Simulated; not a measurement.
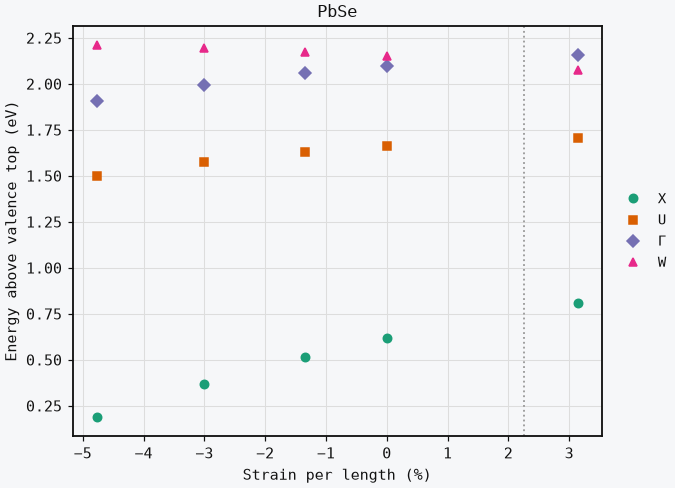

Lowest conduction level at each named k point, counted from the valence-band top at W. The names follow the standardised cell of this lattice; in reduced coordinates of the cell that was run, X is (−0.5, −0.5, 0), U is (−0.375, −0.375, 0.25) and W is (−0.5, −0.25, 0.25). One run is left out (dotted line).

System: zincblende PbSe, space group F-43m, 2 atoms in the primitive cell, relaxed with r2SCAN; unstrained, cubic a = 6.846 Å. All lengths are scaled by the strain listed; symmetry fixes the atoms. Points keep the names and reduced coordinates of the unstrained primitive cell. Computed with an electronic-structure code: PBE, built-in PAW set, no spin polarisation, no spin-orbit coupling, 6×6×6 k mesh, 420 eV cutoff.

| strain | X (eV) | U (eV) | Γ (eV) | W (eV) |
| --- | --- | --- | --- | --- |
| −4.77 % | 0.19 | 1.50 | 1.90 | 2.21 |
| −3 % | 0.37 | 1.57 | 1.99 | 2.20 |
| −1.34 % | 0.51 | 1.63 | 2.06 | 2.17 |
| 0 % | 0.62 | 1.66 | 2.10 | 2.15 |
| +3.14 % | 0.81 | 1.70 | 2.15 | 2.08 |

Estimate the values at +2.26 %.

Fits through the other points give 0.76 eV at X (a parabola), 1.70 eV at U (a parabola), 2.14 eV at Γ (a parabola) and 2.10 eV at W (a straight line). The run itself gives 0.76, 1.70, 2.14 and 2.10 eV, within 0.01 eV of the estimates.

How fast do the levels move with strain?

Straight lines through the points have slopes of +78 at X, +25 at U, +31 at Γ and −17 at W (meV for each 1 % of strain). The points bend away from straight lines by up to 0.03 eV, so these are means over the range.

Which of these conduction levels is lowest, and does that change?

The lowest is the one at X, over the whole range, so among these points the gap stays indirect.

The usual form of PbSe is rocksalt. Spin-orbit coupling is left out, which matters for Pb and Se.

Run times: 6 timed runs behind this (PBE single point; inputs of 2 atoms) took 1.1 to 1.3 s of wall time each (median 1.2 s), on 4 threads of Arm Neoverse V1 (where recorded). Launch command of the longest: `dft run input.yaml --threads 4 --pin off --max-ram 3686MiB --backend cpu --events-out ev --progress --plain --runs-dir out`. Some hosts were shared, so the times are rough. The program was a development build.
